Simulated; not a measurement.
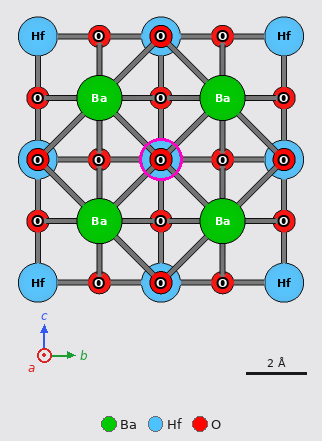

Perfect BaHfO3. A ball-and-stick model of the atoms within 6.0 Å of one point, in a slice 4.2 Å thick across the line of sight, seen along the a axis.

Computed with DFT, PBEsol, PAW, plane waves. Set-up: plane-wave cutoff 420 eV; k-point mesh 1 × 1 × 1; mesh shifted by (0.25, 0.25, 0.25); no spin polarisation. Fermi-Dirac smearing of 0.01 eV. The axes drawn are those of the host's conventional cell.

A hafnium atom is replaced by zinc at the ringed place, in charge state 0. The supercell has 40 sites, and the atoms are relaxed at the host's cell.

### How do the neighbours respond?

In the host the Hf atom has 6 O at 2.08 Å; the Zn atom ends with 6 O at 2.09 to 2.10 Å. Of the host's atoms, a barium atom moves furthest from its site, by 0.08 Å.

The relaxed defect, seen from the same direction:

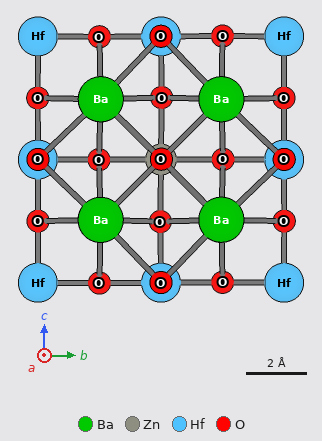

Limits of the set-up: the periodic images lie only 8.3 Å apart, so the values are limited by the cell's size.

A run of the PBEsol relaxation behind this (40 atoms in its input) took 4.5 s of wall time on one NVIDIA GB200 GPU, with 8 threads of Arm Neoverse V2. The machine was shared, so the time is rough. The program was a development build.
